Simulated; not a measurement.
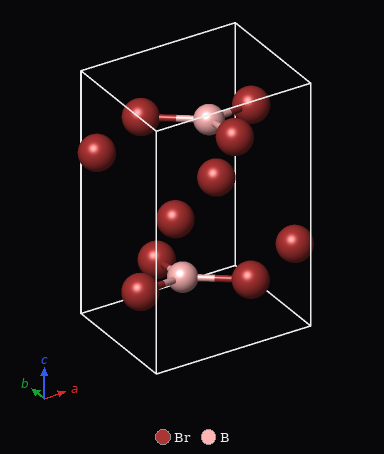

Ball-and-stick drawing of the structure, looking slightly off an axis. The box is the simulation cell; atoms on or close to its faces, edges and corners are drawn wherever they repeat.

Results below were computed with an electronic-structure code, DFT, PAW plane waves, PBE; the settings were plane waves up to 420 eV, Brillouin-zone sampling on a 5×5×4 mesh, cold smearing of 0.014 eV, no spin polarisation.

### State the Bader charges by element.

B +1.51 e; Br -0.50 e.

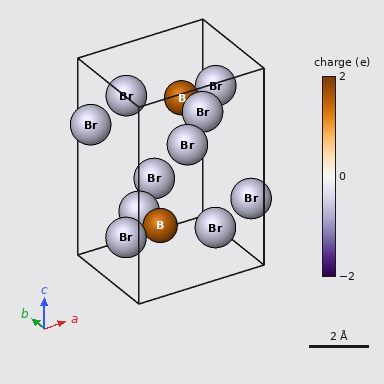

The atoms coloured by those charges.

The structure comes from a generated cell, made by putting these elements into a known structure type (the compound may or may not exist in this form). The atoms were relaxed in a fixed cell with the program, DFT, PAW plane waves, PBE.

The run behind this (8 atoms in its input) took 46 s of wall time on 2 threads of Arm Neoverse V2. The host was shared with other jobs. The program was a development build.
